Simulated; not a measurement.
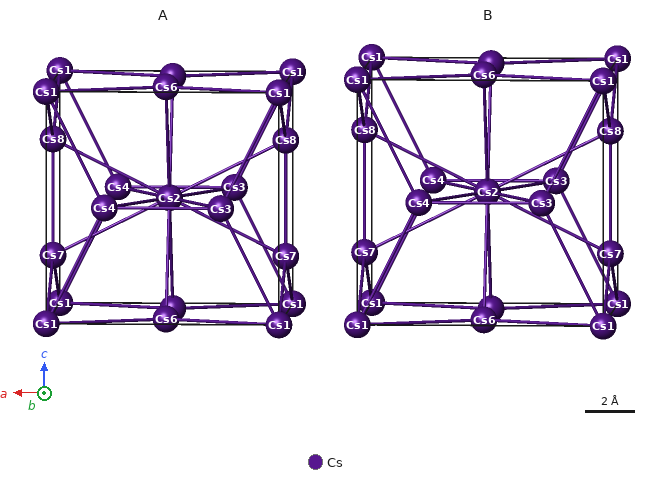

Two geometries of crystalline Cs (a generated structure, set up in Pm-3n), drawn at one scale. One is the start of a relaxation, the other its converged end. Style: ball-and-stick. Shown: the cell of the calculation, from a free direction.

Level of theory: DFT, revPBE, plane waves (420 eV) with PAW, scalar-relativistic. Set-up: plane-wave cutoff 420 eV; k-point mesh 3 × 3 × 3; occupations fermi dirac; smearing width 0.1 eV; no spin polarisation; cell and atoms relaxed; force threshold 0.01 eV/Å; at most 60 steps.

### Which one is relaxed?

Structure B is the relaxed one. Phase: A15. Over 3 accepted moves (4 points after the start) the energy falls by 20.0 meV per atom. All forces vanish by symmetry, so only the cell relaxes. The pressure goes from 0.36 to 0.01 GPa. At 1 point the geometry stayed and the basis and grid were re-selected for the new cell (energy shift of 0.1 meV per atom at most each time). No atom moves by more than 0.005 Å relative to the cell. The drawn cell changes as follows: a = b = c 9.596 → 10.135 Å (+5.6 %); the volume changes by +17.8 %. Some distances before and after: Cs–Cs 5.364 → 5.666 Å, Cs–Cs 4.798 → 5.068 Å. The space group stays Pm-3n (No. 223).

Run time: the revPBE relaxation behind this (8 atoms in its input) took 24 s on 4 threads of Arm Neoverse V1, with a peak memory of 1.5 GiB. Launch command: `dft run input.yaml --threads 4 --pin off --max-ram 8192MiB --backend cpu --events-out ev --progress --plain --runs-dir out`. The host was shared with other jobs. The program was a development build.
